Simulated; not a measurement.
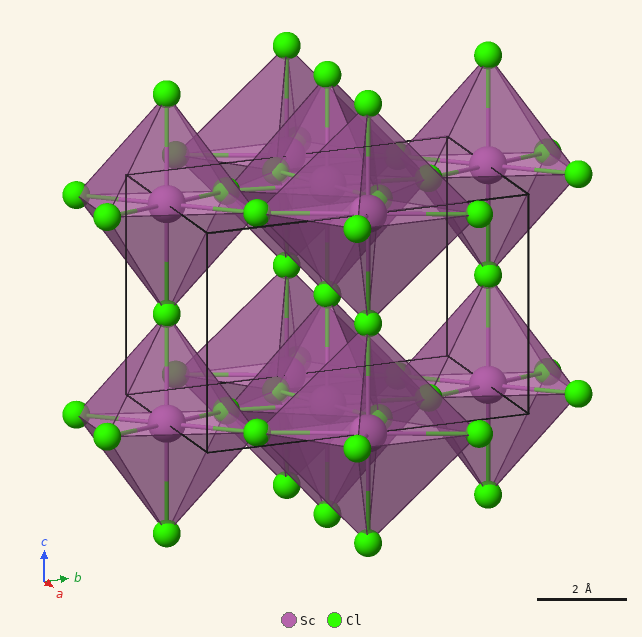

A polyhedral rendering, viewed slightly off an axis. The conventional unit cell is drawn as a box. Some neighbours outside the box are added.

ScCl₃, space group P6/mmm (No. 191), a = 9.585 Å, b = 9.585 Å, c = 4.991 Å, α = 90.00°, β = 90.00°, γ = 120.00°. Starting structure: a structure type filled with these elements by a generator (whether the compound takes this form wasn't checked). Earlier steps of the study may have refined or changed the cell and positions. An electronic-structure calculation with the program was run on it.

This one geometry was computed with an electronic-structure code (DFT, plane waves, PAW) at three levels of theory: r2SCAN, LDA and PBE.

### Which level gives the highest pressure at this volume, and what does that say about its equilibrium volume?

Highest: PBE (0.0 GPa), which points to the largest equilibrium volume. Lowest, with the smallest volume: LDA (-3.0 GPa). Levels within 0.5 GPa of each other can't be told apart.

### How does the band gap change with the level of theory?

LDA: a gap of 2.51 eV, indirect; PBE: a gap of 2.67 eV, indirect; r2SCAN: a gap of 3.08 eV, indirect.

### Collect the results in a table.

| level | cutoff (eV) | k-mesh of the run's cell | gap (eV) | pressure (GPa) |
| --- | --- | --- | --- | --- |
| r2SCAN | 500 | 3×3×6 | 3.08 | -0.6 |
| LDA | 420 | 3×3×6 | 2.51 | -3.0 |
| PBE | 420 | 3×3×6 | 2.67 | 0.0 |

Gaps are taken on the k-mesh, the band path or extra points of each run.

Wall time of the runs with 12 atoms in the input: LDA single point, 45 s; PBE single point, 46 s; r2SCAN single point, 81 s. They ran on 4 threads of Arm Neoverse V1. Launch command: `dft run input.yaml --threads 4 --pin off --max-ram 8192MiB --backend cpu --events-out ev --progress --plain --runs-dir out`. Each time covers all that its run computed. The hosts were shared with other jobs. The program was a development build.
